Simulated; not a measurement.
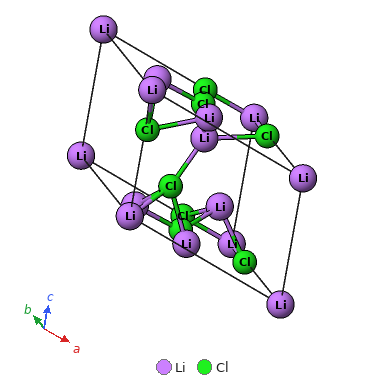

System: LiCl, space group I-42m (No. 121) (cell built by us, not taken from a database). The picture shows the cell.

Structure:
```xyz
10
Lattice="-3.7522 3.7522 4.9097 3.7522 -3.7522 4.9097 3.7522 3.7522 -4.9097" Properties=species:S:1:pos:R:3 pbc="T T T"
Li    0.9664   -0.9664    2.9747
Li    2.7858    2.7858    1.9350
Li    0.0000    0.0000    0.0000
Li    0.9664    0.9664    6.8448
Li   -0.9664    0.9664    2.9747
Cl    1.1646    1.1646    1.7346
Cl   -1.1646    1.1646    8.0849
Cl    1.1646   -1.1646    8.0849
Cl    2.5877    2.5877   -3.1752
Cl    0.0000    0.0000    4.9097
```

Calculation: proper piezoelectric stress tensor of an insulator from Berry phases at small strains, Voigt columns xx yy zz yz xz xy, Cartesian axes of the cell vectors; plane waves with PAW datasets, Γ-centred k mesh. Level: PBE, no spin polarisation.

wave cutoff 420 eV; k mesh 4×4×4; occupations fixed; pressure 0 GPa; ions relaxed; strain amplitude 0.002.

Describe the result: the piezoelectric tensor e in Voigt notation.

The largest component is e36 = −0.015 C/m². Three components exceed 1 % of the largest: e14 = −0.003, e25 = −0.003, e36 = −0.015 C/m².

```json
{"": "x", "xx": "0.000", "yy": "0.000", "zz": "0.000", "yz": "-0.003", "xz": "0.000", "xy": "0.000"}
{"": "y", "xx": "0.000", "yy": "0.000", "zz": "0.000", "yz": "0.000", "xz": "-0.003", "xy": "0.000"}
{"": "z", "xx": "0.000", "yy": "0.000", "zz": "0.000", "yz": "0.000", "xz": "0.000", "xy": "-0.015"}
```

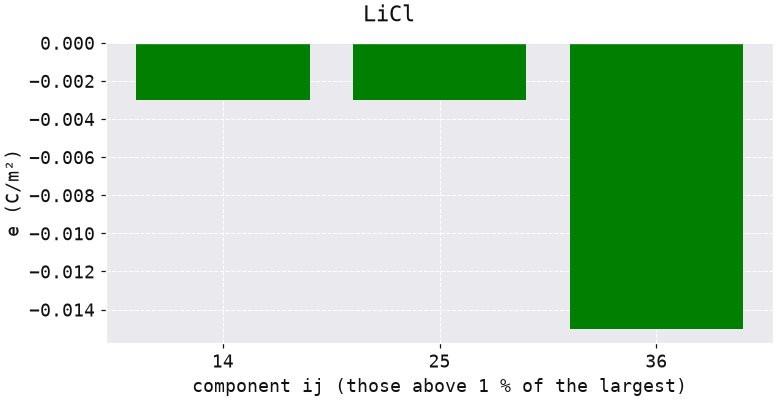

Timing: the PBE elastic-constant run behind this (10 atoms in its input) took 23 min of wall time on one thread of Arm Neoverse N1, with a peak memory of 0.61 GiB. The command was `dft run input.yaml --threads 1 --pin off --max-ram 2560MiB --backend cpu --events-out ev --progress --plain --runs-dir out`. The host was shared, so the time is rough. The program was a development build.
